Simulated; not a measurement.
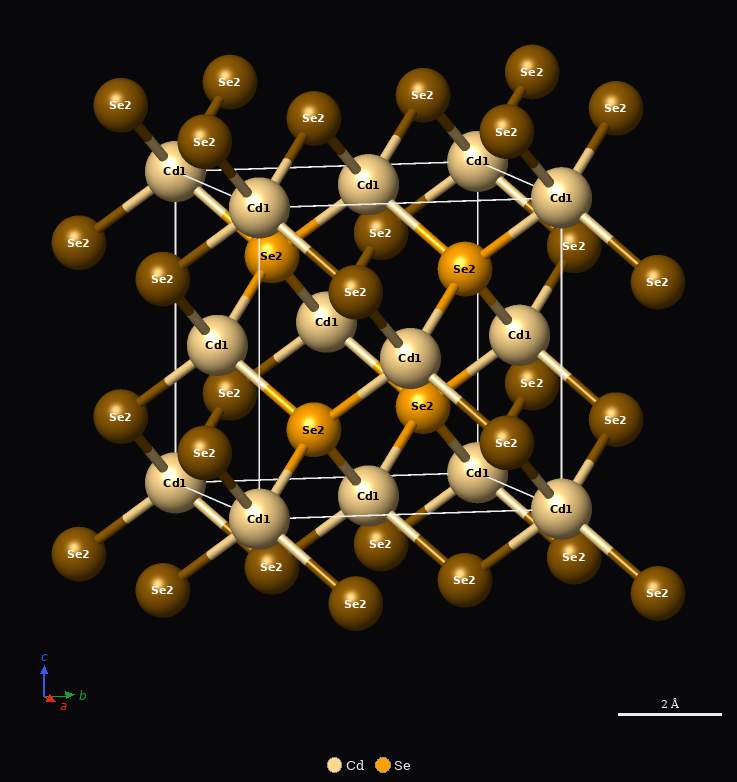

Fig. 1: The starting structure (ball-and-stick view of the cell 4 times as large as that of the calculation, set on its symmetry axes, seen slightly off an axis; neighbours outside the cell are drawn fainter; atoms are numbered from 1 in the order of the input). Near neighbours in the crystal (not all of them lie inside the picture): Cd has 4 Se at 2.64 Å; Se has 4 Cd at 2.64 Å.

# Geometry relaxation of CdSe (part 1 of 2)

CdSe (F-43m, 2 atoms in the cell), computed with DFT, PBE, PAW with the program's default frozen-core files, scalar-relativistic, no spin polarisation.

The structure was built on a prototype by a generator; it need not be a known phase. Its volume is 1.20 times that of the source entry. It belongs to a series of runs on one base structure; here: zincblende relaxed under pressure, PAW files. Figures and captions count atoms from 1; the log counts them from 0 in places.

Input file
```yaml
crystal:
  lattice:
    - [0.0, 3.0490831731, 3.0490831731]
    - [3.0490831731, 0.0, 3.0490831731]
    - [3.0490831731, 3.0490831731, 0.0]
  atoms:
    - { symbol: Cd, position: [0.0, 0.0, 0.0] }
    - { symbol: Se, position: [0.25, 0.25, 0.25] }
kpoints:
  mp_grid: { grid: [11, 11, 11] }
scf:
  occupations: { method: fermi_dirac, width: 0.08 }
hamiltonian:
  xc: pbe
  pseudopotentials: { kind: paw }
output:
  forces: true
  stress: true
  eigenvalues: true
  write_density: true
  write_potential: true
  elf: true
  volumetric_format: npy
relax:
  f_tol: 0.005
  max_steps: 40
  cell: { p_target: -0.034, stress_tol: 0.03 }
```

Machine: 1 thread of Intel Xeon (Sapphire Rapids), 64 GiB of memory available, shared host.

Run as:
```bash
dft run input.yaml --threads 1 --pin off --max-ram 3584MiB --backend cpu --events-out ev --progress --plain --runs-dir out
```

Output
```
Engine: dft, x86_64-unknown-linux-gnu
Pseudopotentials: kind: paw
Pseudopotential: Cd, paw, valence charge 20, recommended cutoff 420 eV (normal), Cd.paw
Pseudopotential: Se, paw, valence charge 16, recommended cutoff 420 eV (normal), Se.paw
Functional definition: PBE
  parameter kappa = 0.804
  parameter beta = 0.06672455060314922
  exchange = pbe_x(kappa = kappa, mu = beta*pi^2/3)
  correlation = pbe_c(beta = beta)
Crystal: 2 atoms, lattice volume = 56.694 Å³
Basis set: ecut = 420 eV, 1067 PW (Γ), exchange–correlation on 60×60×60 points (8 copies of the dense FFT grid, shifted against one another)
Bands: 22, of which v1, the nominal top of the filled ones, is band 18 counted from 1 (17 counted from 0)
Symmetry: 24 space group operations
Space group: F-43m (ITA 216), of the structure as read, at distance tolerance 3.8e-5 Å
k-points: 56 of 1331 (time reversal used)
Non-local potential: Cd, projectors of the file, l = 0: 3, l = 1: 2, l = 2: 2, l = 3: 1
Non-local potential: Se, projectors of the file, l = 0: 2, l = 1: 2, l = 2: 3, l = 3: 1
PAW form: soft (Blöchl's): semilocal exchange-correlation on the pseudo side does not see the compensation charge
PAW one-centre angular grid: Cd, 590 points (default); XC on 64 Gauss nodes
PAW one-centre angular grid: Se, 590 points (default); XC on 64 Gauss nodes
Initial density: superposition of atomic densities (neutral atoms: chi_scale 0, normalization atom), corrected by the library's trained network
Initial wavefunctions: pseudopotential atomic-orbital guess
Functional: x = pbe(κ = 0.804, μ = 0.2195149727645171), c = pbe(β = 0.06672455060314922)
SCF iter   1: F=—  HF=-13724.776587 eV  |F-HF|=—  |Δ(HF+E_count)|=         —  Δρ=1.01e-3  dr2=1.23e-3  ethr=1.77e-3  ⟨swp⟩=5.6  Hψ=5229  notcnv=0
preconditioner: auto → none  [insulator: Δε(μ)=0.581 eV  Ē_g=12.119 eV  σ=0.080 eV  W_gap=0.89  n_scr=14 (ndim 8)  ℏωp=20.9 eV  f_vac=0.203  D(μ)=0.00/eV (n_scr^D=0)  ε∞_Penn≈4.0]
SCF iter   2: F=—  HF=-13724.777089 eV  |F-HF|=—  |Δ(HF+E_count)|=   5.02e-4  Δρ=3.86e-4  dr2=6.87e-5  ethr=3.42e-6  ⟨swp⟩=2.0  Hψ=2194  notcnv=0
SCF iter   3: F=—  HF=-13724.777115 eV  |F-HF|=—  |Δ(HF+E_count)|=   2.62e-5  Δρ=1.61e-4  dr2=1.42e-5  ethr=1.91e-7  ⟨swp⟩=2.0  Hψ=2119  notcnv=0
SCF iter   4: F=—  HF=-13724.777137 eV  |F-HF|=—  |Δ(HF+E_count)|=   2.18e-5  Δρ=7.51e-5  dr2=3.74e-6  ethr=3.94e-8  ⟨swp⟩=2.0  Hψ=1697  notcnv=0
SCF iter   5: F=—  HF=-13724.777144 eV  |F-HF|=—  |Δ(HF+E_count)|=   7.49e-6  Δρ=2.03e-5  dr2=2.33e-7  ethr=1.04e-8  ⟨swp⟩=2.0  Hψ=1737  notcnv=0
SCF iter   6: F=-13724.777145 eV  HF=-13724.777145 eV  |F-HF|=1.58e-8  |Δ(HF+E_count)|=   5.77e-7  Δρ=3.81e-6  dr2=7.68e-9  ethr=2.78e-10  ⟨swp⟩=9.5  Hψ=8499  notcnv=0
SCF 1 converged in 6 iterations: F = -13724.777145 eV  dr2 = 7.68e-9
  greatest PAW one-centre occupation: 1.000 electrons in one spin orbital (limit 2), on the Cd atom at site 0 (counted from 0), in its partial waves of l = 0
relax step   1: F+E_penalty+E_count = -13724.77714462 eV  Δ(F+E_penalty+E_count) = +0.000e0 eV  max|allowed force component| = 1.133e-16 eV/Å  Δτ_max = 0.0000 Å  P = +2.390 GPa  Ω = 56.694 Å³  (6 SCF iters, dr2 threshold 1.00e-7 eV, accepted)
Crystal: 2 atoms, lattice volume = 60.198 Å³
Basis set: ecut = 420 eV, 1243 PW (Γ), exchange–correlation on 60×60×60 points (8 copies of the dense FFT grid, shifted against one another)
Initial density: handed on by an earlier stage of this run
Initial wavefunctions: those handed on with the density
iter 1 solved again at ethr=8.03e-6 eV; its pass at ethr=3.10e-3 eV (dr2=2.89e-3 eV) is discarded
SCF iter   1: F=—  HF=-13724.795778 eV  |F-HF|=—  |Δ(HF+E_count)|=         —  Δρ=1.68e-3  dr2=2.68e-3  ethr=8.03e-6  ⟨swp⟩=2.0  Hψ=7176  notcnv=0
preconditioner: auto → none  [insulator: Δε(μ)=0.496 eV  Ē_g=11.835 eV  σ=0.080 eV  W_gap=0.80  n_scr=14 (ndim 8)  ℏωp=20.3 eV  f_vac=0.224  D(μ)=0.01/eV (n_scr^D=0)  ε∞_Penn≈3.9]
SCF iter   2: F=—  HF=-13724.795120 eV  |F-HF|=—  |Δ(HF+E_count)|=   6.58e-4  Δρ=1.05e-3  dr2=5.05e-4  ethr=7.45e-6  ⟨swp⟩=2.0  Hψ=1681  notcnv=0
SCF iter   3: F=—  HF=-13724.795044 eV  |F-HF|=—  |Δ(HF+E_count)|=   7.60e-5  Δρ=3.50e-4  dr2=7.72e-5  ethr=1.40e-6  ⟨swp⟩=2.0  Hψ=1681  notcnv=0
SCF iter   4: F=—  HF=-13724.795059 eV  |F-HF|=—  |Δ(HF+E_count)|=   1.44e-5  Δρ=1.63e-4  dr2=1.46e-5  ethr=2.14e-7  ⟨swp⟩=2.4  Hψ=1917  notcnv=0
SCF iter   5: F=—  HF=-13724.795060 eV  |F-HF|=—  |Δ(HF+E_count)|=   8.73e-7  Δρ=3.84e-5  dr2=8.17e-7  ethr=4.06e-8  ⟨swp⟩=2.7  Hψ=2016  notcnv=0
SCF iter   6: F=-13724.795060 eV  HF=-13724.795060 eV  |F-HF|=1.06e-8  |Δ(HF+E_count)|=   4.72e-7  Δρ=3.69e-6  dr2=1.15e-8  ethr=5.56e-10  ⟨swp⟩=9.8  Hψ=9079  notcnv=0
SCF 2 converged in 6 iterations: F = -13724.795060 eV  dr2 = 1.15e-8
relax step   2: F+E_penalty+E_count = -13724.79506008 eV  Δ(F+E_penalty+E_count) = -1.792e-2 eV  max|allowed force component| = 5.262e-17 eV/Å  Δτ_max = 0.0000 Å  P = -0.522 GPa  Ω = 60.198 Å³  energy of the carried Pulay correction = -7.222e-4 eV  (6 SCF iters, dr2 threshold 2.00e-7 eV, accepted)
Crystal: 2 atoms, lattice volume = 59.581 Å³
Basis set: ecut = 420 eV, 1211 PW (Γ), exchange–correlation on 60×60×60 points (8 copies of the dense FFT grid, shifted against one another)
iter 1 solved again at ethr=5.66e-7 eV; its pass at ethr=3.10e-3 eV (dr2=2.04e-4 eV) is discarded
SCF iter   1: F=—  HF=-13724.796371 eV  |F-HF|=—  |Δ(HF+E_count)|=         —  Δρ=2.87e-4  dr2=7.92e-5  ethr=5.66e-7  ⟨swp⟩=2.0  Hψ=6459  notcnv=0
preconditioner: auto → none  [insulator: Δε(μ)=0.487 eV  Ē_g=11.904 eV  σ=0.080 eV  W_gap=0.80  n_scr=14 (ndim 8)  ℏωp=20.4 eV  f_vac=0.217  D(μ)=0.01/eV (n_scr^D=0)  ε∞_Penn≈3.9]
SCF iter   2: F=—  HF=-13724.796349 eV  |F-HF|=—  |Δ(HF+E_count)|=   2.20e-5  Δρ=1.82e-4  dr2=1.43e-5  ethr=2.20e-7  ⟨swp⟩=2.0  Hψ=1682  notcnv=0
SCF iter   3: F=—  HF=-13724.796347 eV  |F-HF|=—  |Δ(HF+E_count)|=   2.58e-6  Δρ=6.09e-5  dr2=2.10e-6  ethr=3.98e-8  ⟨swp⟩=2.0  Hψ=1691  notcnv=0
SCF iter   4: F=—  HF=-13724.796347 eV  |F-HF|=—  |Δ(HF+E_count)|=   8.09e-8  Δρ=2.50e-5  dr2=3.04e-7  ethr=5.84e-9  ⟨swp⟩=2.9  Hψ=2051  notcnv=0
SCF iter   5: F=-13724.796347 eV  HF=-13724.796347 eV  |F-HF|=6.17e-9  |Δ(HF+E_count)|=   1.50e-8  Δρ=5.11e-6  dr2=1.34e-8  ethr=5.56e-10  ⟨swp⟩=8.7  Hψ=8760  notcnv=0
SCF 3 converged in 5 iterations: F = -13724.796347 eV  dr2 = 1.34e-8
relax step   3: F+E_penalty+E_count = -13724.79634669 eV  Δ(F+E_penalty+E_count) = -1.287e-3 eV  max|allowed force component| = 4.973e-17 eV/Å  Δτ_max = 0.0000 Å  P = -0.078 GPa  Ω = 59.581 Å³  energy of the carried Pulay correction = -6.001e-4 eV  (5 SCF iters, dr2 threshold 2.00e-7 eV, accepted)
Crystal: 2 atoms, lattice volume = 59.521 Å³
iter 1 solved again at ethr=5.66e-9 eV; its pass at ethr=3.10e-3 eV (dr2=2.04e-6 eV) is discarded
SCF iter   1: F=—  HF=-13724.796379 eV  |F-HF|=—  |Δ(HF+E_count)|=         —  Δρ=3.22e-5  dr2=9.19e-7  ethr=5.66e-9  ⟨swp⟩=2.0  Hψ=6346  notcnv=0
preconditioner: auto → none  [insulator: Δε(μ)=0.493 eV  Ē_g=11.904 eV  σ=0.080 eV  W_gap=0.80  n_scr=14 (ndim 8)  ℏωp=20.4 eV  f_vac=0.218  D(μ)=0.01/eV (n_scr^D=0)  ε∞_Penn≈3.9]
SCF iter   2: F=—  HF=-13724.796379 eV  |F-HF|=—  |Δ(HF+E_count)|=   4.87e-7  Δρ=2.01e-5  dr2=1.78e-7  ethr=2.55e-9  ⟨swp⟩=2.0  Hψ=1681  notcnv=0
SCF iter   3: F=—  HF=-13724.796379 eV  |F-HF|=—  |Δ(HF+E_count)|=   1.39e-8  Δρ=6.70e-6  dr2=2.84e-8  ethr=4.93e-10  ⟨swp⟩=2.0  Hψ=1681  notcnv=0
SCF iter   4: F=-13724.796379 eV  HF=-13724.796379 eV  |F-HF|=5.15e-10  |Δ(HF+E_count)|=   5.52e-9  Δρ=9.34e-7  dr2=3.92e-10  ethr=1.33e-11  ⟨swp⟩=5.1  Hψ=7234  notcnv=0
SCF 4 converged in 4 iterations: F = -13724.796379 eV  dr2 = 3.92e-10
relax step   4: F+E_penalty+E_count = -13724.79637944 eV  Δ(F+E_penalty+E_count) = -3.275e-5 eV  max|allowed force component| = 6.534e-17 eV/Å  Δτ_max = 0.0000 Å  P = -0.033 GPa  Ω = 59.521 Å³  energy of the carried Pulay correction = -5.882e-4 eV  (4 SCF iters, dr2 threshold 4.77e-9 eV, accepted)
Initial wavefunctions: pseudopotential atomic-orbital guess (no wavefunctions were taken with the density)
iter 1 solved again at ethr=1.22e-7 eV; its pass at ethr=3.10e-3 eV (dr2=4.39e-5 eV) is discarded
SCF iter   1: F=—  HF=-13724.788687 eV  |F-HF|=—  |Δ(HF+E_count)|=         —  Δρ=6.55e-4  dr2=9.05e-6  ethr=1.22e-7  ⟨swp⟩=3.0  Hψ=8190  notcnv=0
preconditioner: auto → none  [insulator: Δε(μ)=0.497 eV  Ē_g=11.908 eV  σ=0.080 eV  W_gap=0.81  n_scr=14 (ndim 8)  ℏωp=20.4 eV  f_vac=0.218  D(μ)=0.01/eV (n_scr^D=0)  ε∞_Penn≈3.9]
SCF iter   2: F=—  HF=-13724.794797 eV  |F-HF|=—  |Δ(HF+E_count)|=   6.11e-3  Δρ=3.28e-4  dr2=2.48e-6  ethr=2.51e-8  ⟨swp⟩=2.0  Hψ=1737  notcnv=0
SCF iter   3: F=—  HF=-13724.796492 eV  |F-HF|=—  |Δ(HF+E_count)|=   1.70e-3  Δρ=1.47e-4  dr2=4.53e-7  ethr=6.90e-9  ⟨swp⟩=2.0  Hψ=1737  notcnv=0
SCF iter   4: F=—  HF=-13724.796908 eV  |F-HF|=—  |Δ(HF+E_count)|=   4.15e-4  Δρ=2.59e-5  dr2=6.77e-8  ethr=1.26e-9  ⟨swp⟩=2.0  Hψ=1800  notcnv=0
SCF iter   5: F=—  HF=-13724.796919 eV  |F-HF|=—  |Δ(HF+E_count)|=   1.09e-5  Δρ=5.60e-6  dr2=9.28e-9  ethr=1.88e-10  ⟨swp⟩=2.0  Hψ=2199  notcnv=0
SCF iter   6: F=—  HF=-13724.796919 eV  |F-HF|=—  |Δ(HF+E_count)|=   2.59e-7  Δρ=7.15e-7  dr2=2.46e-10  ethr=2.58e-11  ⟨swp⟩=2.0  Hψ=2054  notcnv=0
SCF iter   7: F=—  HF=-13724.796919 eV  |F-HF|=—  |Δ(HF+E_count)|=  9.77e-10  Δρ=1.63e-7  dr2=1.78e-11  ethr=1.00e-12  ⟨swp⟩=2.0  Hψ=1690  notcnv=0
SCF iter   8: F=-13724.796919 eV  HF=-13724.796919 eV  |F-HF|=0.00e0  |Δ(HF+E_count)|=  1.24e-10  Δρ=3.83e-8  dr2=1.97e-12  ethr=1.00e-12  ⟨swp⟩=5.1  Hψ=4666  notcnv=0
SCF 5 converged in 8 iterations: F = -13724.796919 eV  dr2 = 1.97e-12
relax step   5: F+E_penalty+E_count = -13724.79691880 eV  Δ(F+E_penalty+E_count) = -5.394e-4 eV  max|allowed force component| = 4.742e-17 eV/Å  Δτ_max = 0.0000 Å  P = -0.039 GPa  Ω = 59.521 Å³  stress off target by 5.21e-3 GPa  SCF on the basis re-selected at this cell (its energy is not comparable with the rows above)  (8 SCF iters)
```

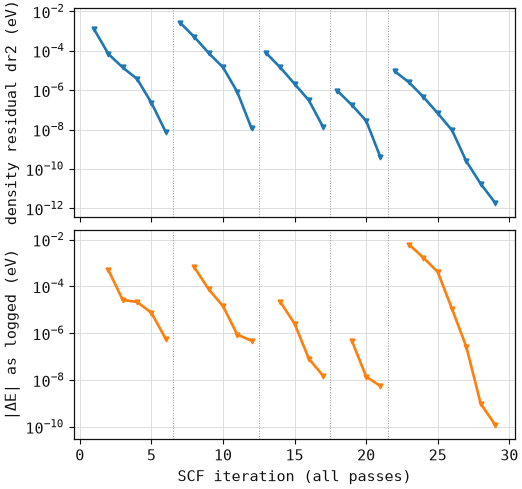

Fig. 2: Convergence of the self-consistent field: density residual dr2 and size of the energy change against the SCF iteration. The dotted lines part the SCF passes of the relaxation: geometry steps, rejected trials and re-solves on a re-selected basis. The 5 passes take 4 to 8 iterations each, 29 in all.

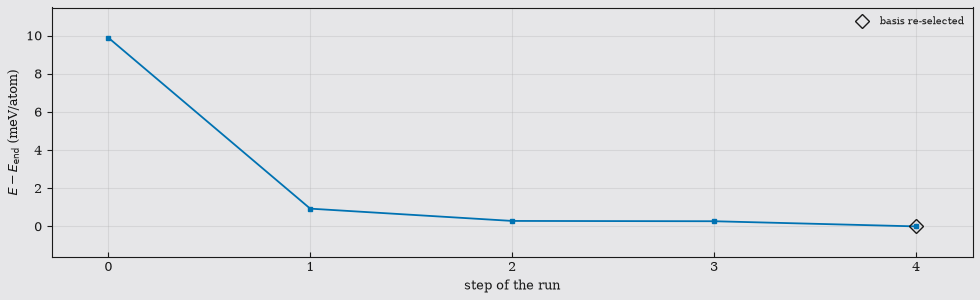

Fig. 3: Progress of the relaxation, step by step (the first geometry is step 0 here and step 1 in the log).

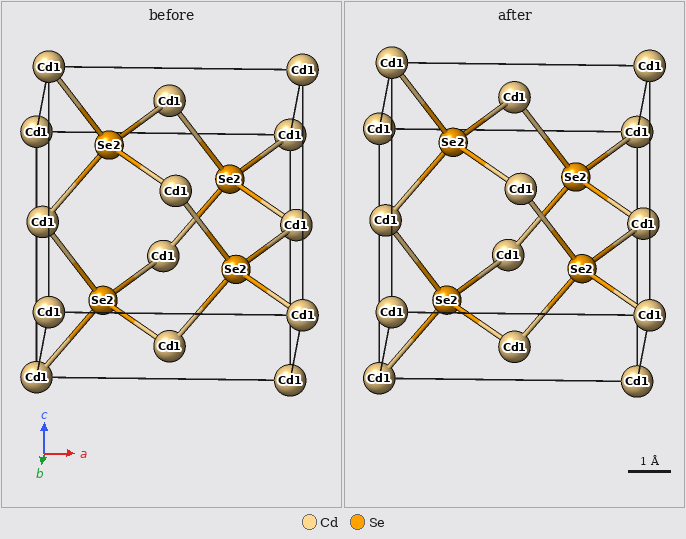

Fig. 4: Before (left) and after (right) the relaxation, at one scale (ball-and-stick view of the cell 4 times as large as that of the calculation, set on its symmetry axes, seen at an oblique angle). No atom moves by more than 0.005 Å relative to the cell. The volume changes by +5.0 %, with a = b = c 6.098 → 6.198 Å (+1.6 %). Among the contacts that change: Cd1–Se2 2.641 → 2.684 Å. The space group stays F-43m (No. 216). The energy falls by 9.6 meV per atom in 3 geometry steps. All forces vanish by symmetry, so only the cell relaxes. Pressure: 2.39 GPa at the start and −0.04 GPa at the end. A last SCF at the same geometry on a re-selected plane-wave basis shifts the energy by −0.3 meV per atom. (Atoms are counted from 1 in the order of the input.)

Cost: the run behind this (2 atoms in its input) took 50 s of wall time on one thread of Intel Xeon Platinum 8488C (Sapphire Rapids). The machine was shared with other jobs. The program was a development build.
